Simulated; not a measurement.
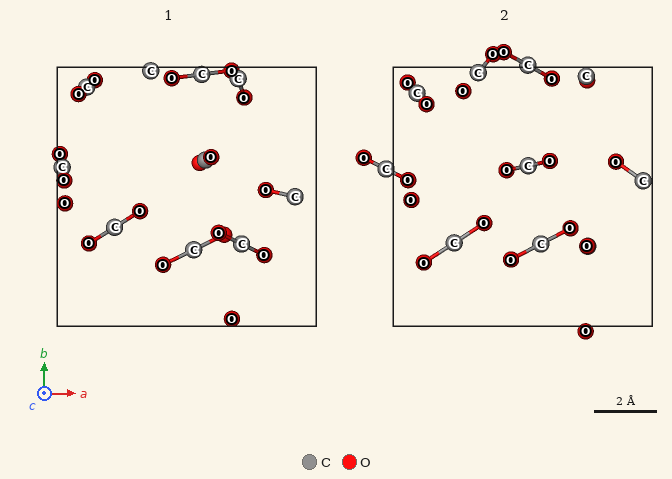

Two geometries of an amorphous cell of composition CO$_{2}$, drawn at one scale. One is the start of a relaxation, the other its converged end. Style: ball-and-stick. Shown: the cell of the calculation, along the c axis.

Level of theory: DFT PBE-D3(BJ), scalar-relativistic, plane waves, PAW. (plane-wave cutoff 420 eV; k-point mesh 1 × 1 × 1; occupations fermi dirac; smearing width 0.05 eV; no spin polarisation; atoms relaxed in a fixed cell; force threshold 0.3 eV/Å; at most 15 steps)

Which of the two is the end point?

Answer. Structure 2 is the relaxed one. The cell holds 10 CO2. The run prepares the start of a later molecular dynamics calculation, from a guessed geometry. After 10 accepted moves (12 points after the start) the energy has fallen by 1.956 eV per cell of the calculation. Largest force component: 1.6 eV/Å at the start, 0.039 eV/Å at the end. 2 steps only repeated the SCF at the same geometry. The forces were under the threshold at step 7 (counted from 0), but the run went on from there. The atom that moves furthest is an O atom (1.29 Å along [2 −1 1]). Largest moves by element: O 1.29 Å, C 0.75 Å. The cell doesn't change. Some distances before and after: C–O 1.179 → 1.170 Å. The run took 46 s on 1 thread of Intel(R) Xeon(R) Platinum 8488C (Sapphire Rapids), on a shared host, peak memory 0.61 GiB.

Limits of the set-up: the program's low-accuracy preset was used; the periodic images lie only 8.4 Å apart, so the values are limited by the cell's size.
